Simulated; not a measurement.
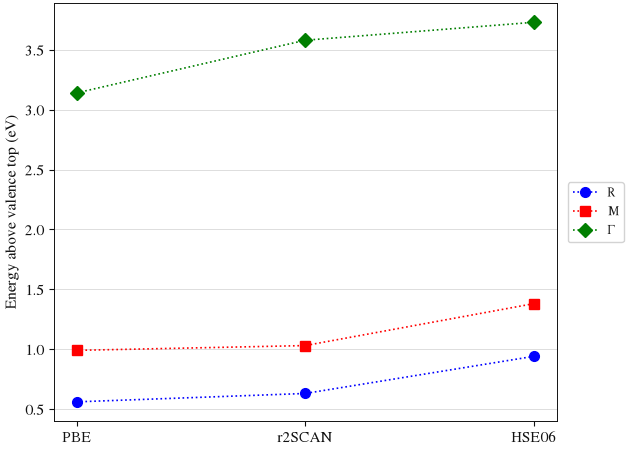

Lowest conduction level at each named k point, counted from the valence-band top at R, by several methods on one cell of cubic perovskite-type CsGeI₃, space group Pm-3m (No. 221), 5 atoms in the cell, relaxed with r2SCAN; cubic a = 5.962 Å. All runs are without spin-orbit coupling and carry no moments.

Q: Does HSE06 shift these levels rigidly from PBE?

A: The shifts are +0.38 eV at R, +0.39 eV at M and +0.59 eV at Γ, and at points that aren't plotted +0.42 eV (X): over the named points that both runs hold, a spread of 0.20 eV on a mean of 0.44 eV, so one shift doesn't describe them.

Q: How do the methods rank at R?

A: From low to high: PBE 0.56, r2SCAN 0.63, HSE06 0.94 eV.

Q: Do the methods agree on which of these conduction levels is lowest?

A: Yes: all put it at R.

```
method  program  R (eV)  M (eV)  Γ (eV)
   PBE  unnamed    0.56    0.99    3.14
r2SCAN  unnamed    0.63    1.03    3.58
 HSE06  unnamed    0.94    1.38    3.73
```

Settings. PBE: built-in PAW set, 4×4×4 k mesh, 420 eV cutoff, Fermi-Dirac smearing of 0.02 eV. r2SCAN: built-in PAW set, 4×4×4 k mesh, 500 eV cutoff, fixed occupations. HSE06: built-in PAW set, 4×4×4 k mesh, 420 eV cutoff, fixed occupations.

Spin-orbit coupling is left out, which matters for I and Ge. The cell was built by a generator and needn't be a form met in nature. LDA, GGA and most meta-GGA functionals understate gaps. r2SCAN and HSE06: the PAW data sets were made with another functional.

Wall-clock times with 5 atoms in the input: PBE single point, 1.3 s; r2SCAN single point, 3 s; HSE06 single point, 69 s. They ran on 4 threads of Intel Xeon 6975P-C (Granite Rapids). Launch command: `dft run input.yaml --threads 4 --pin off --max-ram 4608MiB --backend cpu --events-out ev --progress --plain --runs-dir out`. Each time covers all that its run computed. The hosts were shared, so the times are rough. The program was a development build.
